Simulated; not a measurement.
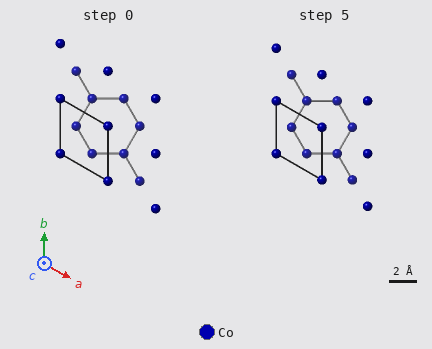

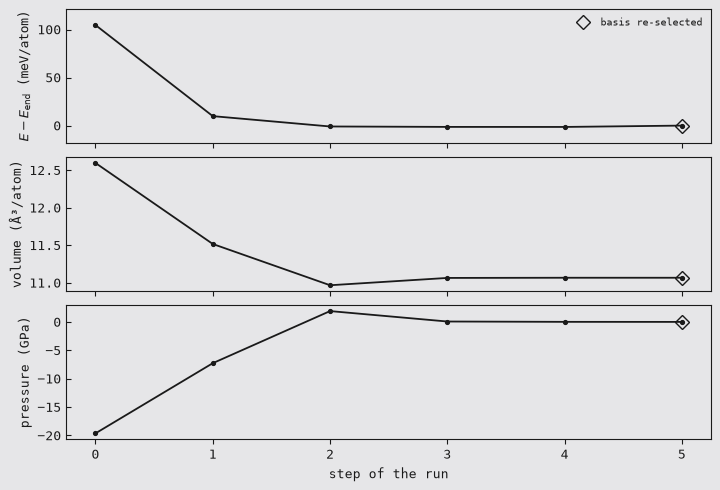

First and last geometry of a relaxation of a crystal of Co (built on the omega_191 type) (coarse preliminary run), with the history of the run. Style: ball-and-stick. Shown: the cell of the calculation, repeated 2 × 2 × 1 with one cell outlined, along the c axis.

Case: omega type (P6/mmm, No. 191).

Method: DFT PBE, scalar-relativistic, plane waves, PAW. Settings: plane-wave cutoff 420 eV; k-point mesh 6 × 6 × 6; occupations gaussian; smearing width 0.1 eV; collinear spin; cell and atoms relaxed; force threshold 0.04 eV/Å; at most 70 steps.

Question: What do the curves and the structures tell?

Answer: It converged. No atom moves by more than 0.005 Å relative to the cell. The drawn cell changes as follows: a = b 4.144 → 3.967 Å (−4.3 %), c 2.541 → 2.436 Å (−4.1 %); the volume changes by −12.1 %. Among the contacts that change: Co–Co 2.541 → 2.436 Å, Co–Co 2.393 → 2.290 Å. The space group stays P6/mmm (No. 191). The energy falls by 105 meV per atom in 4 accepted moves (5 points after the start). All forces vanish by symmetry, so only the cell relaxes. The pressure goes from −19.63 to 0.01 GPa. At 1 point the geometry stayed and the basis and grid were re-selected for the new cell (energy shift of 1.4 meV per atom at most each time). The run took of the order of 30 core-seconds on a shared host.

Limits of the set-up: the k-point mesh may be coarse for a cell with partly filled bands.
